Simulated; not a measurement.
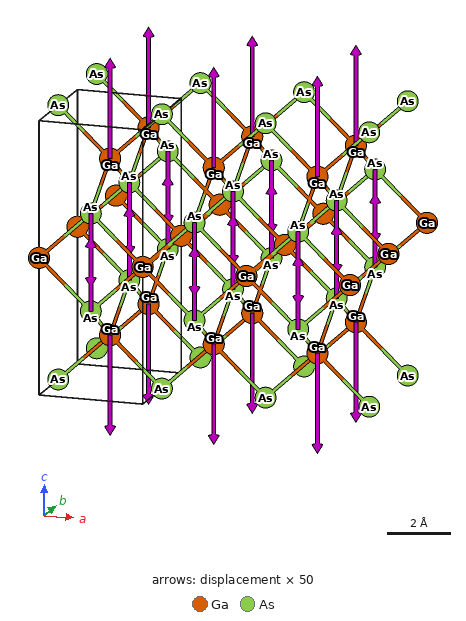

This is a relaxation of solid GaAs (a generated structure, set up in Pmmm) (coarse preliminary run). The starting structure is drawn; purple arrows show the displacements (the part carried along by the change of the cell is left out), magnified 50 times.

A ball-and-stick model of the cell of the calculation, repeated 3 × 2 × 1 with one cell outlined, seen slightly off an axis.

Method: DFT PBE, scalar-relativistic, plane waves, PAW. Set-up: plane-wave cutoff 420 eV; k-point mesh 6 × 4 × 2; occupations gaussian; smearing width 0.1 eV; no spin polarisation; cell and atoms relaxed; force threshold 0.04 eV/Å; at most 70 steps.

> Which element moves most?

Gallium: up to 0.067 Å, against 0.049 Å for arsenic.

> What did the optimiser do to the structure, and how much energy did it gain?

After 4 accepted moves (5 points after the start) the energy has fallen by 1.098 eV per cell of the calculation. The largest force component goes from 0.26 to 0.024 eV/Å. Pressure: 13.81 GPa at the start and 0.12 GPa at the end. At 1 point the geometry stayed and the basis and grid were re-selected for the new cell (energy shift of 10.2 meV per cell of the calculation at most each time). The largest moves relative to the cell, 0.067 Å, are those of Ga atoms. Largest moves by element: Ga 0.067 Å, As 0.049 Å. The volume changes by +17.4 %, with a 3.502 → 3.813 Å (+8.9 %), b 3.953 → 3.934 Å (−0.5 %), c 9.133 → 9.890 Å (+8.3 %). Among the contacts that change: As–Ga 2.389 → 2.562 Å, As–Ga 2.373 → 2.498 Å. Bond angles that change, for instance: As–Ga–As 112.8° → 103.9°, Ga–As–Ga 112.8° → 103.9°, Ga–As–Ga 94.2° → 96.8°. The space group stays Pmmm (No. 47).

Limits of the set-up: the k-point mesh may be coarse for a cell with partly filled bands.

Timing: the PBE cell relaxation behind this (6 atoms in its input) took 68 s (wall time) on one thread of Arm Neoverse V1, with a peak memory of 0.47 GiB. Launch command: `dft run input.yaml --threads 1 --pin off --max-ram 2560MiB --backend cpu --events-out ev --progress --plain --runs-dir out`. The host was shared, and the program was a development build.
